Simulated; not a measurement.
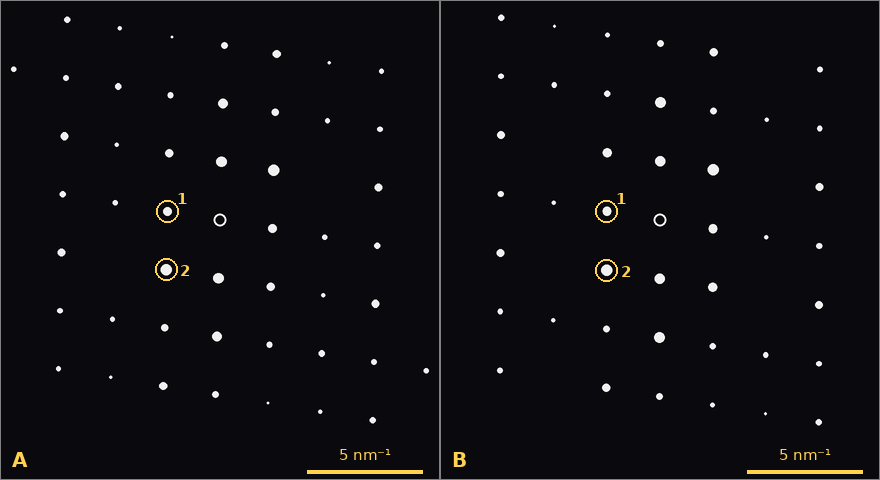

Kinematic electron diffraction patterns (300 kV, B = 0.5 Å², same scale) along [011] of the run's own cell, for the start and the end of one relaxation of NaI with DFT PBE, scalar-relativistic, plane waves, PAW. k mesh 6×6×6. The start is a generated model structure, and the relaxation ends in the nearest stationary point of its symmetry, not necessarily the ground state. Spot 1 is -1 0 0 and spot 2 is 0 -1 1 in both.

Start structure:

```
CELL_PARAMETERS angstrom
2.22061 -7.23599 0.00000
2.22061 7.23599 0.00000
0.00000 0.00000 4.60830
ATOMIC_POSITIONS crystal
Na 0.85163 0.14837 0.75000
Na 0.14837 0.85163 0.25000
I 0.63123 0.36877 0.75000
I 0.36877 0.63123 0.25000
```

Q: Which pattern belongs to the start structure, and which to the relaxed one?

A: B is the start: its cell gives d(1) = 4.246 Å, d(2) = 3.123 Å and an angle of 52.5°. A is the relaxed structure, with d(1) = 4.309 Å (+1.5 %), d(2) = 3.122 Å (-0.0 %) and 52.0°.

Q: Name reflections whose intensity changes strongly on relaxation.

A: 4 -2 2 goes from 3.8 to 10 % of the strongest spot; 2 -1 1 goes from 44 to 26 % of the strongest spot.

Q: What did the relaxation do to the structure and the energy?

A: The volume changed by +8.0 % to 39.98 Å³ an atom; with the mean shift removed, the atoms moved by up to 0.18 Å relative to the cell; the space group stayed Cmcm (No. 63); the free energy fell by 4.2 meV an atom. Relaxed cell: a = 8.193 Å, b = 8.193 Å, c = 4.530 Å, α = 90.00°, β = 90.00°, γ = 148.27°.

Timing: the PBE cell relaxation behind this (4 atoms in its input) took 91 s (wall time) on one thread of Intel Xeon Platinum 8175M (Skylake/Cascade Lake), with a peak memory of 0.62 GiB. Launch command: `dft run input.yaml --threads 1 --pin off --max-ram 2560MiB --backend cpu --events-out ev --progress --plain --runs-dir out`. The host was shared with other jobs. The program was a development build.
